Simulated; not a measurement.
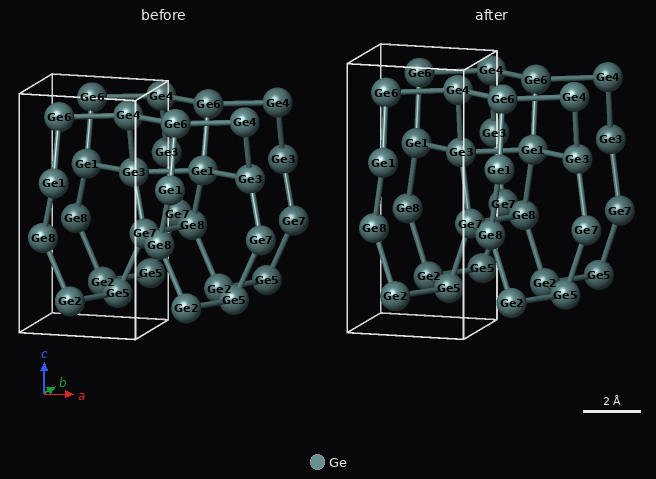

The structure of solid Ge (a generated structure, set up in Ccce) (coarse preliminary run) before (left) and after (right) a relaxation, at one scale.

A ball-and-stick model of the cell of the calculation, repeated 2 × 2 × 1 with one cell outlined, seen slightly off an axis.

Computed with an electronic-structure code, DFT PBE, scalar-relativistic, plane waves, PAW.

Input
```yaml
crystal:
  lattice:
    - [2.97386459, -3.19330991, 0.0]
    - [2.97386459, 3.19330991, 0.0]
    - [0.0, 0.0, 8.5639806]
  atoms:
    - { symbol: Ge, position: [0.25974399, 0.13154399, 0.62123699] }
    - { symbol: Ge, position: [0.36845601, 0.24025601, 0.12123699] }
    - { symbol: Ge, position: [0.74025601, 0.86845601, 0.62123699] }
    - { symbol: Ge, position: [0.75974399, 0.63154399, 0.87876301] }
    - { symbol: Ge, position: [0.63154399, 0.75974399, 0.12123699] }
    - { symbol: Ge, position: [0.24025601, 0.36845601, 0.87876301] }
    - { symbol: Ge, position: [0.86845601, 0.74025601, 0.37876301] }
    - { symbol: Ge, position: [0.13154399, 0.25974399, 0.37876301] }
basis:
  ecutwfc: 420
kpoints:
  mp_grid: { grid: [4, 4, 2] }
hamiltonian:
  xc: pbe
scf:
  occupations: { method: gaussian, width: 0.1 }
  lower_state_search: "off"
output:
  forces: true
  stress: true
  eigenvalues: true
relax:
  adjacent_minimum: "off"
  f_tol: 0.04
  max_steps: 70
  cell: { stress_tol: 0.4 }
```

Run as
```bash
dft run input.yaml --threads 1 --pin off --max-ram 2560MiB --backend cpu --events-out ev --progress --plain --runs-dir out
```

Describe what moved and what it gained.

Over 6 accepted moves (10 points after the start) the energy falls by 236 meV per atom. The largest force component goes from 2.2 to 0.011 eV/Å. Pressure: 15.20 GPa at the start and 0.03 GPa at the end. The line search rejected the trial steps at points 5, 8 of the run, counted from 0. At 2 points the geometry stayed and the basis and grid were re-selected for the new cell (energy shift of 2.7 meV per atom at most each time). The largest moves relative to the cell, 0.12 Å, are those of 8 atoms (Ge1, Ge2, Ge3, Ge4 and others). Ge8 goes roughly along [3 1 −1]. Cell: a = b 4.364 → 4.358 Å (−0.1 %), c 8.564 → 9.642 Å (+12.6 %), γ 94.1° → 93.5°. Volume +12.4 %. Among the contacts that change: Ge1–Ge8 2.232 → 2.544 Å, Ge1–Ge3 2.467 → 2.598 Å, Ge1–Ge6 2.440 → 2.518 Å, Ge1–Ge3 (another image) 2.461 → 2.530 Å. Among the angles between lasting bonds that change: Ge6–Ge2–Ge8 135.9° → 146.3°, Ge5–Ge2–Ge5 124.6° → 116.4°, Ge5–Ge2–Ge6 110.7° → 105.5°. The space group stays Ccce (No. 68).

Time and hardware: the PBE cell relaxation behind this (8 atoms in its input) took 1.9 min of wall time on one thread of Arm Neoverse V1, with a peak memory of 0.47 GiB. The host was shared, so the time is rough. The program was a development build.
